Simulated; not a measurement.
# HfO₂: what the fields show

The calculation's input:

```
crystal:
  lattice:
    - [5.1030693465, 0.011900522, 0.011900522]
    - [0.011900522, 5.1030693465, 0.011900522]
    - [0.011900522, 0.011900522, 5.1030693465]
  atoms:
    - { symbol: Hf, position: [0.9999575415, 0.9999575415, 0.9999575415] }
    - { symbol: Hf, position: [0.0006980717, 0.52414453, 0.5148463664] }
    - { symbol: Hf, position: [0.5148463664, 0.0006980717, 0.52414453] }
    - { symbol: Hf, position: [0.52414453, 0.5148463664, 0.0006980717] }
    - { symbol: O, position: [0.305811104, 0.305811104, 0.305811104] }
    - { symbol: O, position: [0.2305878227, 0.2090216287, 0.8395322775] }
    - { symbol: O, position: [0.2090216287, 0.8395322775, 0.2305878227] }
    - { symbol: O, position: [0.3391052526, 0.7422430617, 0.7738686117] }
    - { symbol: O, position: [0.8395322775, 0.2305878227, 0.2090216287] }
    - { symbol: O, position: [0.7738686117, 0.3391052526, 0.7422430617] }
    - { symbol: O, position: [0.7422430617, 0.7738686117, 0.3391052526] }
    - { symbol: O, position: [0.7625821331, 0.7625821331, 0.7625821331] }
scf:
  occupations: { method: fixed }
output:
  forces: true
  stress: true
  eigenvalues: true
  polarization: {}
  write_density: true
  write_potential: true
  elf: true
  volumetric_format: npy
hamiltonian:
  xc: pbesol
basis:
  ecutwfc: 560
kpoints:
  mp_grid: { grid: [4, 4, 4] }
relax:
  f_tol: 0.004
  max_steps: 120
```

Command:

```sh
dft run input.yaml --threads 4 --pin off --max-ram 8192MiB --backend cpu --events-out ev --progress --plain --runs-dir out
```

Below, planes, directions and counts refer to the conventional cell (a = 7.20 Å, b = 7.20 Å, c = 8.88 Å, α = 90.00°, β = 90.00°, γ = 120.00°).

The fields are those of the relaxed geometry.

Space group R3m; a generated structure, not necessarily the stable one; computed pressure about −5 GPa in this cell.

Level of theory: DFT PBEsol, scalar-relativistic, plane waves, PAW.

The density is the valence pseudo-density of a PAW calculation; it isn't the true density close to the nuclei.

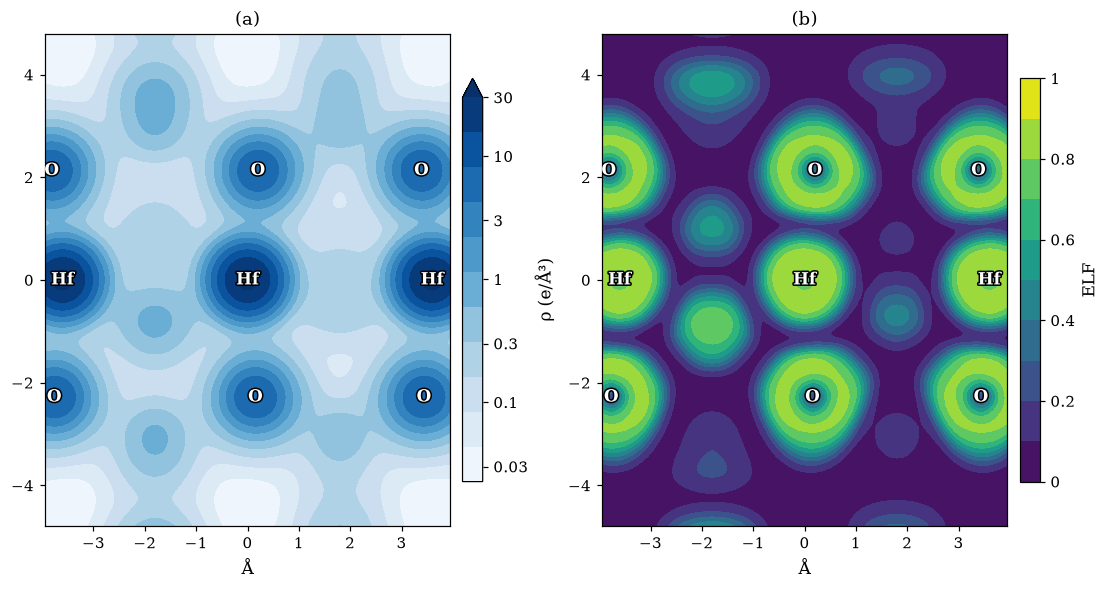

Figure 1. (a) valence charge density (pseudo); (b) electron localisation function on the (100) plane of the conventional cell.

Question: Describe what can be read from this map.

Answer: The section cuts through Hf and O sites. Atoms just off the plane (O, 0.8 Å away) can leave unmarked features too. Hf–O (2.14 Å): the density is about 0.67 e/Å³ at the midpoint; the ELF peaks at about 0.85 in the valence shell of O, 0.6 Å from its nucleus, and drops to about 0.20 between the two atoms; no shared electron pair shows on this line. Hf–O (2.29 Å): ρ is about 0.45 e/Å³ halfway; the ELF peaks at about 0.85 in the valence shell of O, 0.6 Å from its nucleus, and drops to about 0.15 between the two atoms; no localised pair shows between them. Between the atoms the lowest density in this plane is 0.02 e/Å³. The features right at Hf lie inside the PAW spheres, where the map follows smoothed inner orbitals and isn't to be read closely.

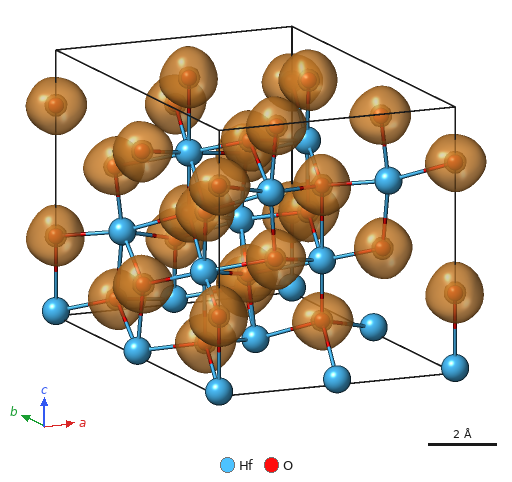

Figure 2. Isosurface of the ELF at 0.65 (orange), seen at an oblique angle. Only the valence region is drawn (cores and ρ < 0.01 e/Å³ removed). Sticks mark near contacts.

Question: Where are the electrons localised?

Answer: At this value the surface marks out 24 regions wrapped around O (the valence shell of each), counted in one cell of 36 atoms. Regions shared between cells count once. Profiles from the grid: Hf–O (2.02 Å): the ELF peaks at about 0.85 in the valence shell of O, 0.6 Å from its nucleus, and drops to about 0.20 between the two atoms; no localised pair shows between them. Hf–O (2.13 Å): the ELF peaks at about 0.85 in the valence shell of O, 0.6 Å from its nucleus, and drops to about 0.20 between the two atoms; no shared electron pair shows on this line.

Question: Does the calculation make it a metal, or give it a gap?

Answer: It is gapped, with a Kohn–Sham gap of 4.3 eV on the k-point mesh, an upper bound to the gap of this method.

Time and hardware: the PBEsol relaxation behind this (12 atoms in its input) needed 42 s of wall time on 4 threads of Intel Xeon Platinum 8488C (Sapphire Rapids), with a peak memory of 1 GiB. The host was shared with other jobs. The program was a development build.
